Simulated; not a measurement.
# armchair BAs nanoribbon (N = 9, H edges): bands under strain, part 2 of 3

What gap, if any, does the armchair BAs nanoribbon (N = 9, H edges) have, and how does it change under strain?

DFT PBE, plane waves, PAW; relaxation of a wire's period (the session's first sound run).

So far. Step 2 (Relaxing the period): The cell's length comes to 5.872 Å with spin left out.

**3. Bands of the perfect wire**

This step: DFT PBE, plane waves, PAW; bands of a perfect wire.

At the relaxed period the bands are computed along the axis; those that cross an energy going forward count the channels that a perfect wire would open there.

Input file input.yaml:

```yaml
crystal:
  lattice:
    - [23.177, 0.0, 0.0]
    - [0.0, 7.0, 0.0]
    - [0.0, 0.0, 5.8724535022]
  atoms:
    - { symbol: B, position: [0.207681639, 0.5, 0.999216671] }
    - { symbol: B, position: [0.353897053, 0.5, 0.001750227] }
    - { symbol: B, position: [0.5, 0.5, 0.002119701] }
    - { symbol: B, position: [0.646102947, 0.5, 0.001750227] }
    - { symbol: B, position: [0.792318361, 0.5, 0.999216671] }
    - { symbol: As, position: [0.211360648, 0.5, 0.323988363] }
    - { symbol: As, position: [0.3542072, 0.5, 0.334965593] }
    - { symbol: As, position: [0.5, 0.5, 0.335752816] }
    - { symbol: As, position: [0.6457928, 0.5, 0.334965593] }
    - { symbol: As, position: [0.788639352, 0.5, 0.323988363] }
    - { symbol: H, position: [0.155574078, 0.5, 0.454294324] }
    - { symbol: H, position: [0.844425922, 0.5, 0.454294324] }
    - { symbol: B, position: [0.281540202, 0.5, 0.503006595] }
    - { symbol: B, position: [0.42718786, 0.5, 0.502759596] }
    - { symbol: B, position: [0.57281214, 0.5, 0.502759596] }
    - { symbol: B, position: [0.718459798, 0.5, 0.503006595] }
    - { symbol: As, position: [0.280873941, 0.5, 0.836927018] }
    - { symbol: As, position: [0.427107077, 0.5, 0.835382715] }
    - { symbol: As, position: [0.572892923, 0.5, 0.835382715] }
    - { symbol: As, position: [0.719126059, 0.5, 0.836927018] }
    - { symbol: H, position: [0.162497557, 0.5, 0.901867876] }
    - { symbol: H, position: [0.837502443, 0.5, 0.901867876] }
kpoints:
  mp_grid: { grid: [1, 1, 14] }
  band_path: { path: ["Γ", Z], npoints: 90 }
scf:
  occupations: { method: fermi_dirac, width: 0.05 }
hamiltonian:
  xc: pbe
output:
  dos: { e_range: [-5, 4] }
  write_potential: true
  write_density: true
  volumetric_format: npy
```

Launch:

```console
dft run input.yaml --threads 4 --pin off --max-ram 16384MiB --backend cpu --events-out ev --progress --plain --runs-dir out
```

Numbers of over 12 decimals in the logs are rounded to 6 here.

Log:

```text
[...]
Crystal: 22 atoms, lattice volume = 952.741 Å³
Basis set: ecut = 420 eV, 18645 PW (Γ)
Bands: 105, of which v1, the nominal top of the filled ones, is band 83 counted from 1 (82 counted from 0)
Symmetry: 4 space group operations
[...]
k-points: 8 of 14 (time reversal used)
[...]
SCF iter   1: F=—  HF=-45164.553915 eV  |F-HF|=—  |Δ(HF+E_count)|=         —  Δρ=1.73e-3  dr2=7.11e-2  ethr=1.77e-3  ⟨swp⟩=6.0  Hψ=3270  notcnv=0  defer=30
[...]
SCF iter   8: F=-45164.584858 eV  HF=-45164.584858 eV  |F-HF|=7.01e-8  |Δ(HF+E_count)|=   3.13e-6  Δρ=2.81e-6  dr2=7.72e-8  ethr=6.02e-11  ⟨swp⟩=11.1  Hψ=3901  notcnv=0
SCF 1 converged in 8 iterations: F = -45164.584858 eV  dr2 = 7.72e-8
[...]
NSCF: frozen V_eff on 91 k-points
WARN: The output density's exchange-correlation potential varies sharply where the density is thin. Do not read a vacuum level from v_tot or v_xc, or from such a field of the output density. On a cell that repeats whose density bears no net charge and no dipole along the vacuum's axis use v_es (v_loc + v_h of the components); under efield.dipole_correction with no amplitude use v_es + v_field, which holds any externa [...]
SCF converged after 8 iterations
Free energy (F): -45164.584858 eV
[...]
Internal energy: -45164.584843 eV  (E = F + TS)
E sigma→0 (E₀):  -45164.584851 eV
Entropy (-TS):   -0.000015 eV (-0.001 meV/atom)
Fermi energy:    -0.186007 eV
[...]
--- Band table (eV; the first three rows and the last of 8) ---
  k-point 0: bands = [... 79 lower, -1.4804, -1.1344, -0.9357, -0.6539, 0.2816, 0.6024, 0.6739, 0.8499, ... 18 higher]
  k-point 1: bands = [... 79 lower, -1.5797, -1.2435, -0.9702, -0.7867, 0.4159, 0.6357, 0.7881, 0.9766, ... 18 higher]
  k-point 2: bands = [... 79 lower, -1.7784, -1.5068, -1.0666, -1.0651, 0.6966, 0.7002, 1.0998, 1.3046, ... 18 higher]
  k-point 7: bands = [... 79 lower, -2.4915, -2.0366, -1.8954, -1.6430, 1.0343, 1.3516, 1.6202, 2.0730, ... 18 higher]
```

The job ended after 3.6 min (4 threads of Arm Neoverse V1, shared host; peak memory 5.1 GiB).

This step gave:

- band gap: 0.9355 eV

The electronic bands at the labelled points (eV, zero at the Fermi level; v1 is the highest filled band, c1 the lowest empty one):

```csv
point,v4,v3,v2,v1,c1,c2,c3,c4
Γ,-1.29,-0.95,-0.75,-0.47,0.47,0.79,0.86,1.04
Z,-2.31,-1.85,-1.71,-1.46,1.22,1.54,1.81,2.26
```

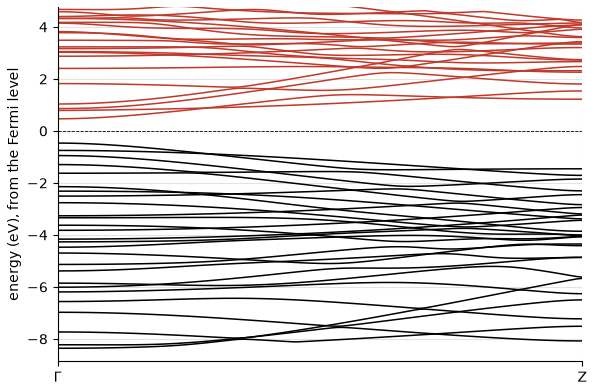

Electronic bands along the path; lines of filled and empty bands in two colours.

The gap is 0.935 eV, with spin left out.

On this path the gap is direct, 0.94 eV, with the valence top at Γ and the conduction bottom at Γ.

**4. Strain along the wire, period over the relaxed period 0.96, k-mesh 1×1×11**

This step: DFT PBE, plane waves, PAW; relaxation at a fixed period.

The period is set to 0.96 times the relaxed one and the atoms relax within it: strain changes bond lengths and angles, which shifts the bands against each other. Against the first PBE run of this kind, the mesh along the wire has 11 points against 14.

The cell differs from the one that the last finished run ended in (c 5.872 → 5.638 Å).

input.yaml, as its differences from that of step 3:

```diff
@@ -4,3 +4,3 @@
     - [0.0, 7.0, 0.0]
-    - [0.0, 0.0, 5.8724535022]
+    - [0.0, 0.0, 5.6375553621]
   atoms:
@@ -29,3 +29,3 @@
 kpoints:
-  mp_grid: { grid: [1, 1, 14] }
+  mp_grid: { grid: [1, 1, 11] }
   band_path: { path: ["Γ", Z], npoints: 90 }
@@ -35,6 +35,6 @@
   xc: pbe
+relax:
+  max_steps: 40
+  f_tol: 0.02
 output:
-  dos: { e_range: [-5, 4] }
-  write_potential: true
-  write_density: true
-  volumetric_format: npy
+  stress: true
```

Log:

```text
Warning: output.stress: scf.convergence.dr2_threshold = 1e-7 eV (the SCF's general default) is looser than the 2.2e-9 eV advised for a printed stress (1e-10 eV for each atom of the cell: 22). What an SCF threshold leaves in a stress goes as its square root, and in the free energy as the threshold itself, and one threshold admits the most on a small cell: [figures from the program's tests cut] Every solve of this run  [...]
[...]
Crystal: 22 atoms, lattice volume = 914.631 Å³
Basis set: ecut = 420 eV, 17881 PW (Γ), exchange–correlation on 320×96×80 points (8 copies of the dense FFT grid, shifted against one another)
Bands: 105, of which v1, the nominal top of the filled ones, is band 83 counted from 1 (82 counted from 0)
Symmetry: 4 space group operations
[...]
k-points: 6 of 11 (time reversal used)
[...]
SCF iter   1: F=—  HF=-45163.880862 eV  |F-HF|=—  |Δ(HF+E_count)|=         —  Δρ=1.77e-3  dr2=1.06e-1  ethr=1.77e-3  ⟨swp⟩=6.0  Hψ=2425  notcnv=0  defer=26
[...]
SCF iter   7: F=-45163.906354 eV  HF=-45163.906351 eV  |F-HF|=2.97e-6  |Δ(HF+E_count)|=   2.46e-5  Δρ=1.01e-5  dr2=1.15e-6  ethr=6.02e-9  ⟨swp⟩=4.0  Hψ=1878  notcnv=0
SCF 1 converged in 7 iterations: F = -45163.906354 eV  dr2 = 1.15e-6
[...]
relax step   1: F+E_penalty+E_count = -45163.90635428 eV  Δ(F+E_penalty+E_count) = +0.000e0 eV  max|allowed force component| = 9.750e-1 eV/Å  Δτ_max = 0.0000 Å  (7 SCF iters, dr2 threshold 1.00e-5 eV, accepted)
[...]
SCF iter   6: F=-45164.092240 eV  HF=-45164.092245 eV  |F-HF|=5.03e-6  |Δ(HF+E_count)|=   1.18e-5  Δρ=3.43e-5  dr2=1.62e-5  ethr=3.58e-8  ⟨swp⟩=4.5  Hψ=1883  notcnv=0
SCF 2 converged in 6 iterations: F = -45164.092240 eV  dr2 = 1.62e-5
[...]
relax step   2: F+E_penalty+E_count = -45164.09223996 eV  Δ(F+E_penalty+E_count) = -1.859e-1 eV  max|allowed force component| = 3.906e-1 eV/Å  Δτ_max = 0.0926 Å  (6 SCF iters, dr2 threshold 5.94e-5 eV, accepted)
SCF iter   1: F=—  HF=-45164.132238 eV  |F-HF|=—  |Δ(HF+E_count)|=         —  Δρ=2.35e-3  dr2=4.24e-2  ethr=2.39e-4  ⟨swp⟩=3.7  Hψ=1115  notcnv=0  defer=78
[...]
SCF iter   6: F=-45164.122782 eV  HF=-45164.122783 eV  |F-HF|=9.41e-7  |Δ(HF+E_count)|=   8.00e-7  Δρ=1.87e-5  dr2=4.79e-6  ethr=5.74e-9  ⟨swp⟩=3.0  Hψ=2040  notcnv=0
SCF 3 converged in 6 iterations: F = -45164.122782 eV  dr2 = 4.79e-6
relax step   3: F+E_penalty+E_count = -45164.12278181 eV  Δ(F+E_penalty+E_count) = -3.054e-2 eV  max|allowed force component| = 3.763e-2 eV/Å  Δτ_max = 0.0481 Å  (6 SCF iters, dr2 threshold 9.53e-6 eV, accepted)
SCF iter   1: F=—  HF=-45164.123052 eV  |F-HF|=—  |Δ(HF+E_count)|=         —  Δρ=1.39e-4  dr2=1.21e-4  ethr=9.25e-7  ⟨swp⟩=2.0  Hψ=1053  notcnv=0  defer=78
[...]
SCF iter   5: F=-45164.122975 eV  HF=-45164.122975 eV  |F-HF|=9.90e-9  |Δ(HF+E_count)|=   3.31e-7  Δρ=2.33e-6  dr2=5.45e-8  ethr=6.02e-11  ⟨swp⟩=3.2  Hψ=2103  notcnv=0
SCF 4 converged in 5 iterations: F = -45164.122975 eV  dr2 = 5.45e-8
relax step   4: F+E_penalty+E_count = -45164.12297497 eV  Δ(F+E_penalty+E_count) = -1.932e-4 eV  max|allowed force component| = 8.418e-3 eV/Å  Δτ_max = 0.0024 Å  (5 SCF iters, accepted)
[...]
the band table was solved once a step of the walk had ended and its energy, with any forces and stress, was formed, with the checks that follow a solve (3419 applications of the Hamiltonian). They found nothing against the state; the energy, forces and stress were not computed again (output.eigenvalues in the input reference)
[...]
SCF converged after 5 iterations
Free energy (F): -45164.122975 eV
[...]
Internal energy: -45164.122934 eV  (E = F + TS)
E sigma→0 (E₀):  -45164.122954 eV
Entropy (-TS):   -0.000041 eV (-0.002 meV/atom)
Fermi energy:    0.044242 eV
[...]
--- Forces (eV/Å), atoms counted from 1 ---
  atom   1  B     -0.00841849     0.00000000    -0.00798691
  atom   2  B     -0.00198408    -0.00000000     0.00038111
  atom   3  B     -0.00000000     0.00000000     0.00044011
  atom   4  B      0.00198408    -0.00000000     0.00038111
  atom   5  B      0.00841849     0.00000000    -0.00798691
  atom   6  As    -0.00147265    -0.00000000     0.00099017
  atom   7  As    -0.00043167    -0.00000000     0.00058971
  atom   8  As     0.00000000    -0.00000000    -0.00083867
  atom   9  As     0.00043167    -0.00000000     0.00058971
  atom  10  As     0.00147265    -0.00000000     0.00099017
  atom  11  H      0.00421457    -0.00000000    -0.00163496
  atom  12  H     -0.00421457    -0.00000000    -0.00163496
  atom  13  B     -0.00000153     0.00000000    -0.00037309
  atom  14  B      0.00067837    -0.00000000     0.00139203
  atom  15  B     -0.00067837    -0.00000000     0.00139203
  atom  16  B      0.00000153     0.00000000    -0.00037309
  atom  17  As     0.00005062     0.00000000     0.00242090
  atom  18  As     0.00112272    -0.00000000     0.00049294
  atom  19  As    -0.00112272     0.00000000     0.00049294
  atom  20  As    -0.00005062     0.00000000     0.00242090
  atom  21  H      0.00781267     0.00000000     0.00396434
  atom  22  H     -0.00781267     0.00000000     0.00396434
  max |Σ_I F_I| component: 7.39e-5 eV/Å
--- Stress (GPa, compression-positive) ---
       -0.007287      -0.000000      -0.000000
       -0.000000       0.412786      -0.000000
       -0.000000      -0.000000       3.973104
  P = ⅓ Tr σ = 1.4595 GPa (14.595 kbar)
--- Band table (eV; the first three rows and the last of 6) ---
  k-point 0: bands = [... 79 lower, -1.1231, -0.8697, -0.7715, -0.3734, 0.4621, 0.8557, 0.9368, 1.1449, ... 18 higher]
  k-point 1: bands = [... 79 lower, -1.3064, -0.9959, -0.8911, -0.6002, 0.6804, 0.9128, 1.1133, 1.3701, ... 18 higher]
  k-point 2: bands = [... 79 lower, -1.7005, -1.4142, -1.0265, -1.0158, 0.9599, 1.0737, 1.5967, 1.6856, ... 18 higher]
  k-point 5: bands = [... 79 lower, -2.2569, -2.0038, -1.7228, -1.5614, 1.1754, 1.4373, 1.8036, 2.3470, ... 18 higher]
--- Relaxed structure (4 steps of the walk, 4 accepted, 0 SCFs on fresh bases) ---
  F+E_penalty+E_count = -45164.12297497 eV   max|allowed force component| = 8.418e-3 eV/Å
  atoms:
    - { symbol: B, position: [0.203188, 0.500000, 0.993585] }
    - { symbol: B, position: [0.352066, 0.500000, -0.000971234] }
    - { symbol: B, position: [0.500000, 0.500000, -0.000448386] }
    - { symbol: B, position: [0.647934, 0.500000, -0.000971234] }
    - { symbol: B, position: [0.796812, 0.500000, 0.993585] }
    - { symbol: As, position: [0.206792, 0.500000, 0.328089] }
    - { symbol: As, position: [0.352360, 0.500000, 0.337858] }
    - { symbol: As, position: [0.500000, 0.500000, 0.338363] }
    - { symbol: As, position: [0.647640, 0.500000, 0.337858] }
    - { symbol: As, position: [0.793208, 0.500000, 0.328089] }
    - { symbol: H, position: [0.152783, 0.500000, 0.474741] }
    - { symbol: H, position: [0.847217, 0.500000, 0.474741] }
    - { symbol: B, position: [0.278715, 0.500000, 0.499667] }
    - { symbol: B, position: [0.426268, 0.500000, 0.499997] }
    - { symbol: B, position: [0.573732, 0.500000, 0.499997] }
    - { symbol: B, position: [0.721285, 0.500000, 0.499667] }
    - { symbol: As, position: [0.278107, 0.500000, 0.840175] }
    - { symbol: As, position: [0.426169, 0.500000, 0.838086] }
    - { symbol: As, position: [0.573831, 0.500000, 0.838086] }
    - { symbol: As, position: [0.721893, 0.500000, 0.840175] }
    - { symbol: H, position: [0.159372, 0.500000, 0.882912] }
    - { symbol: H, position: [0.840628, 0.500000, 0.882912] }
```

Elapsed: 3.9 min, on 4 threads; peak memory 5 GiB; 16 min of CPU time.

The steps of the relaxation:

```csv
step,energy less that of the first step (eV),largest force component (eV/Å)
1,0.0000,0.9750
2,-0.1859,0.3906
3,-0.2164,0.0376
4,-0.2166,0.0084
```

Forces are held to the 4 operations that the run works with; a distortion that breaks them can't arise in this run.

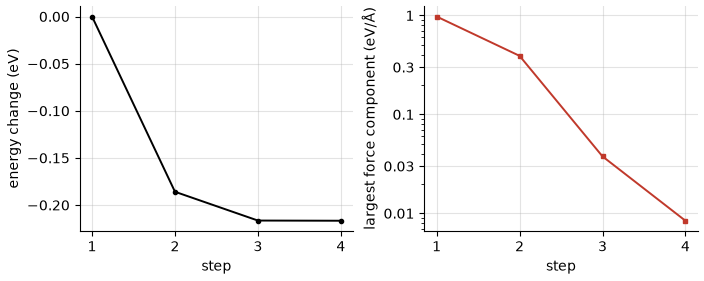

Energy and largest force along the relaxation.

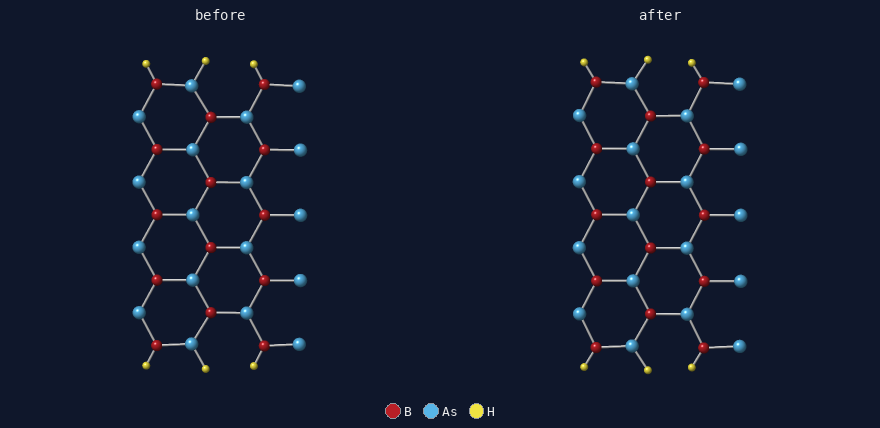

Before and after, at one scale.

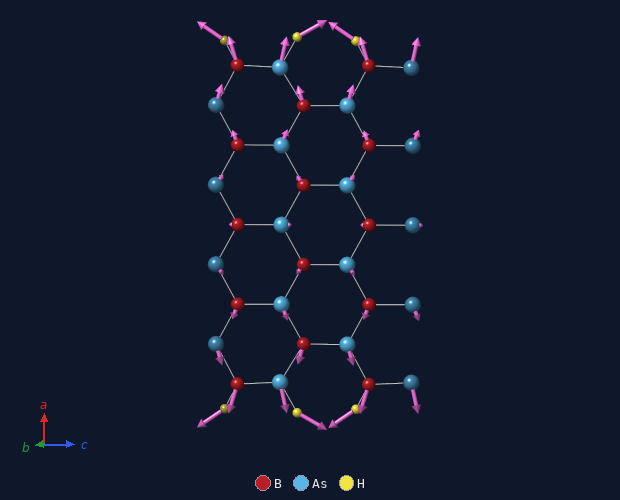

Displacements in the relaxation, exaggerated; the longest in the cell stands for 0.13 Å. Some periodic images of atoms are drawn too.

The atoms that moved most (Å):

```csv
atom,dx,dy,dz,length
H12,0.065,0.000,0.115,0.132
H11,-0.065,0.000,0.115,0.132
H21,-0.072,0.000,-0.107,0.129
H22,0.072,0.000,-0.107,0.129
B5,0.104,0.000,-0.032,0.109
B1,-0.104,0.000,-0.032,0.109
As10,0.106,0.000,0.023,0.108
As6,-0.106,0.000,0.023,0.108
```

The relaxed structure:

```xyz
22
Lattice="23.1770 0.0000 0.0000 0.0000 7.0000 0.0000 0.0000 0.0000 5.6376" Properties=species:S:1:pos:R:3
B     4.7093    3.5000    5.6014
B     8.1598    3.5000   -0.0055
B    11.5885    3.5000   -0.0025
B    15.0172    3.5000   -0.0055
B    18.4677    3.5000    5.6014
As    4.7928    3.5000    1.8496
As    8.1666    3.5000    1.9047
As   11.5885    3.5000    1.9075
As   15.0104    3.5000    1.9047
As   18.3842    3.5000    1.8496
H     3.5410    3.5000    2.6764
H    19.6360    3.5000    2.6764
B     6.4598    3.5000    2.8169
B     9.8796    3.5000    2.8188
B    13.2974    3.5000    2.8188
B    16.7172    3.5000    2.8169
As    6.4457    3.5000    4.7365
As    9.8773    3.5000    4.7248
As   13.2997    3.5000    4.7248
As   16.7313    3.5000    4.7365
H     3.6938    3.5000    4.9775
H    19.4832    3.5000    4.9775
```

This step gave:

* band gap: 0.8355 eV

The electronic bands at the labelled points (eV, zero at the Fermi level; v1 is the highest filled band, c1 the lowest empty one):

```csv
point,v4,v3,v2,v1,c1,c2,c3,c4
Γ,-1.17,-0.91,-0.82,-0.42,0.42,0.81,0.89,1.10
Z,-2.42,-1.97,-1.85,-1.60,1.12,1.46,1.68,2.43
```

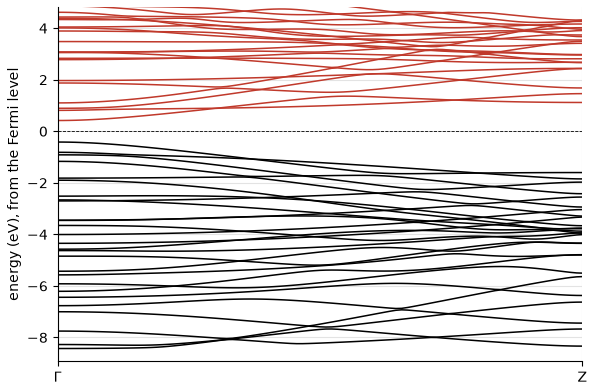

Electronic bands along the path; lines of filled and empty bands in two colours.

The gap is 0.836 eV, against 0.935 eV under PBE at the relaxed period.

**5. At a strained period, period over the relaxed period 0.98, k-mesh 1×1×11**

The period is set to 0.98 times the relaxed one and the atoms relax within it: strain changes bond lengths and angles, which shifts the bands against each other. Against the first PBE run of this kind, the mesh along the wire has 11 points against 14.

The cell differs from the one that the last finished run ended in (c 5.638 → 5.755 Å).

input.yaml, as its differences from that of step 4:

```diff
@@ -4,3 +4,3 @@
     - [0.0, 7.0, 0.0]
-    - [0.0, 0.0, 5.6375553621]
+    - [0.0, 0.0, 5.7550044321]
   atoms:
```

Log:

```text
[...]
Crystal: 22 atoms, lattice volume = 933.686 Å³
Basis set: ecut = 420 eV, 18289 PW (Γ), exchange–correlation on 320×96×80 points (8 copies of the dense FFT grid, shifted against one another)
Bands: 105, of which v1, the nominal top of the filled ones, is band 83 counted from 1 (82 counted from 0)
Symmetry: 4 space group operations
[...]
- { symbol: B, position: [0.426755, 0.5, 0.501621] }
    - { symbol: B, position: [0.573245, 0.5, 0.501621] }
    - { symbol: B, position: [0.719792, 0.5, 0.501581] }
    - { symbol: As, position: [0.279589, 0.5, 0.838444] }
    - { symbol: As, position: [0.426671, 0.5, 0.836729] }
    - { symbol: As, position: [0.573329, 0.5, 0.836729] }
    - { symbol: As, position: [0.720411, 0.5, 0.838444] }
    - { symbol: H, position: [0.161006, 0.5, 0.892142] }
    - { symbol: H, position: [0.838994, 0.5, 0.892142] }
[key lines of the parts left out:]
SCF converged after 4 iterations
Free energy (F): -45164.472135 eV
Fermi energy:    -0.074349 eV
P = ⅓ Tr σ = 0.7753 GPa (7.753 kbar)
```

It took 4 min on 4 threads; peak memory 5.1 GiB; 16 min of CPU time.

The steps of the relaxation:

```csv
step,energy less that of the first step (eV),largest force component (eV/Å)
1,0.0000,0.4233
2,-0.0422,0.1671
3,-0.0483,0.0191
4,-0.0483,0.0192
```

Forces are held to the 4 operations that the run works with; a distortion that breaks them can't arise in this run.

The atoms that moved most (Å):

```csv
atom,dx,dy,dz,length
H22,0.035,0.000,-0.056,0.066
H21,-0.035,0.000,-0.056,0.066
H11,-0.030,0.000,0.058,0.066
H12,0.030,0.000,0.058,0.066
B5,0.050,0.000,-0.017,0.053
B1,-0.050,0.000,-0.017,0.053
As10,0.051,0.000,0.011,0.052
As6,-0.051,0.000,0.011,0.052
```

Final coordinates:

```xyz
22
Lattice="23.1770 0.0000 0.0000 0.0000 7.0000 0.0000 0.0000 0.0000 5.7550" Properties=species:S:1:pos:R:3
B     4.7633    3.5000    5.7337
B     8.1825    3.5000    0.0036
B    11.5885    3.5000    0.0063
B    14.9945    3.5000    0.0036
B    18.4137    3.5000    5.7337
As    4.8480    3.5000    1.8755
As    8.1893    3.5000    1.9357
As   11.5885    3.5000    1.9396
As   14.9877    3.5000    1.9357
As   18.3290    3.5000    1.8755
H     3.5753    3.5000    2.6725
H    19.6017    3.5000    2.6725
B     6.4944    3.5000    2.8866
B     9.8909    3.5000    2.8868
B    13.2861    3.5000    2.8868
B    16.6826    3.5000    2.8866
As    6.4800    3.5000    4.8252
As    9.8889    3.5000    4.8154
As   13.2881    3.5000    4.8154
As   16.6970    3.5000    4.8252
H     3.7316    3.5000    5.1343
H    19.4454    3.5000    5.1343
```

Electronic bands along the path, in eV, zero at the Fermi level; v1 is the highest filled band, c1 the lowest empty one:

```csv
point,v4,v3,v2,v1,c1,c2,c3,c4
Γ,-1.23,-0.90,-0.81,-0.44,0.44,0.80,0.87,1.06
Z,-2.36,-1.91,-1.78,-1.53,1.17,1.50,1.75,2.43
```

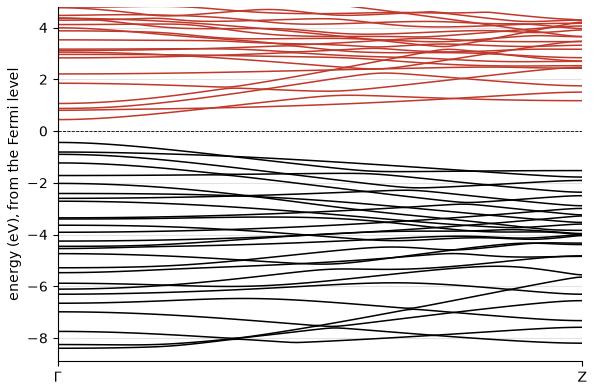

Electronic bands along the path; lines of filled and empty bands in two colours.

The gap is 0.882 eV, against 0.935 eV under PBE at the relaxed period.

(Continued in part 3 of 3.)

[Logs are printed without paths, hosts, clocks, repeated set-up lines and the standing remarks that a program may print on its own settings, such as how far it seeks lower states.]

[Hosts, paths, dates, database ids (printed as entryN), source tags and the programs' standing remarks are cut or masked in the printed files.]
